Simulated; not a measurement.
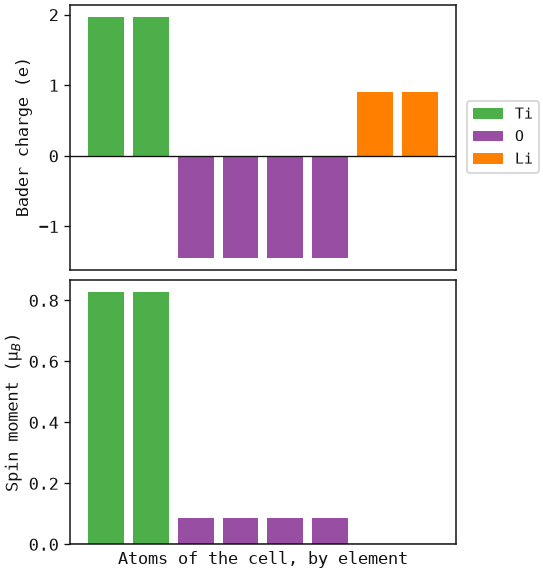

Source: calculation with the program.

Bader charges of the atoms (positive: electrons lost), with their spin moments below.

This input was run:

```
crystal:
  lattice:
    - [2.95050735, 0.0, 0.0]
    - [-2.95050634, 5.11043441, 0.0]
    - [0.0, -1.70347476, 4.93084651]
  atoms:
    - { symbol: Li, position: [0.0, 0.0, 0.0] }
    - { symbol: Li, position: [0.0, 0.5, 0.0] }
    - { symbol: O, position: [0.234, 0.234, 0.702] }
    - { symbol: O, position: [0.234, 0.734, 0.702] }
    - { symbol: O, position: [0.766, 0.266, 0.298] }
    - { symbol: O, position: [0.766, 0.766, 0.298] }
    - { symbol: Ti, position: [0.5, 0.0, 0.5] }
    - { symbol: Ti, position: [0.5, 0.5, 0.5] }
  symmetry: { detect: false, time_reversal: true }
kpoints:
  mp_grid: { grid: [8, 4, 4], shift: [0, 0, 0] }
  band_path:
    path:
      - [0.0, 0.0, 0.0]
      - [0.0, 0.0, 0.5]
      - [0.62688242, -0.62688242, 0.5]
      - [0.68655837, -0.74623439, 0.18655863]
      - [0.49999979, 5.6e-07, 2.1e-07]
      - [0.0, 0.0, 0.0]
      - [0.68655837, -0.68655837, 0.0]
      - [0.65672039, -0.6865584, 0.34327932]
      - [0.49999979, -1.00000014, 0.49999979]
      - [0.0, 0.0, 0.0]
    npoints: 6
magnetization:
  spin_polarized: true
scf:
  occupations: { method: cold, width: 0.0207 }
  lower_state_search: "off"
  max_iter: 200
hamiltonian:
  pseudopotentials: { kind: paw }
  xc: r2scan
basis:
  ecutwfc: 500
  fft_grid_basis: typed
output:
  forces: true
  stress: true
  eigenvalues: true
  bader: true
  populations: true
  elf: true
  write_potential: true
  volumetric_format: npy
  dos:
    e_range: [-12, 8]
    de: 0.05
    projected: { site_lists: { Li: [Li], O: [O], Ti: [Ti] } }
checkpoint:
  read: saved_state
```

> Which way does charge flow, and how much?

The Bader charges are Ti +1.97 e, Li +0.91 e and O −1.44 e. Summed over the cell, Ti gives up most (3.9 e) and O takes most (5.8 e).

> Which atoms carry the moments, and how are they ordered?

The largest moments sit on Ti, up to 0.8 μB, all parallel; the cell's net moment is 2.0 μB.

The structure was built from a prototype or by substitution, so it need not be a known phase. The atoms aren't at rest in this cell (largest force 3.0 eV/Å), so the relaxed material can differ. The cell is at 16 GPa in this functional.

The run behind this (8 atoms in its input) took 2.5 min of wall time on one thread (processor not recorded). The program was a development build.
